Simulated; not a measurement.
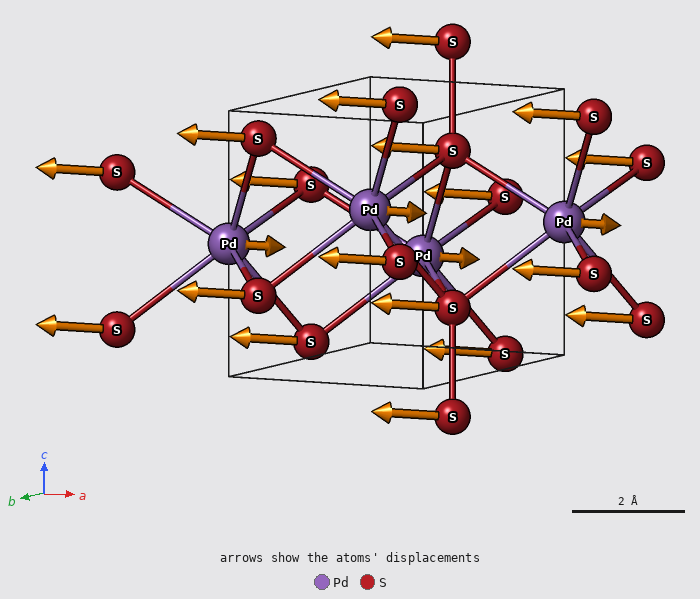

One vibrational mode of a crystal of PdS₂ (a generated structure) at the zone centre. Displacements are drawn as orange arrows; their common scale and sign are arbitrary. Style: ball-and-stick. Shown: the cell of the calculation, from a free direction.

Theory: DFT PBE+D3(BJ), scalar-relativistic, plane waves, PAW. Set-up: plane-wave cutoff 420 eV; k-point mesh 16 × 16 × 10; occupations fermi dirac; smearing width 0.15 eV; no spin polarisation.

The frequencies depend somewhat on the k-mesh and the smearing.

Question: Give the symmetry, activity and frequency of this mode.

Answer: This is the E′ mode (doubly degenerate; one member of the set is drawn) at 107 cm⁻¹, optical level 2 of 4, counted from below, infrared- and Raman-active by symmetry. The S sublattice moves against the Pd sublattice, along a; the kinetic energy is shared as S 62 %, Pd 38 %. In this calculation the crystal has no gap, so free carriers would screen its infrared response.

Cost: the PBE+D3(BJ) phonon run behind this took 11 min (wall time) on one thread of AMD EPYC 9R45 (Zen 5), with a peak memory of 1.5 GiB. The host was shared, so the time is rough. The program was a development build.
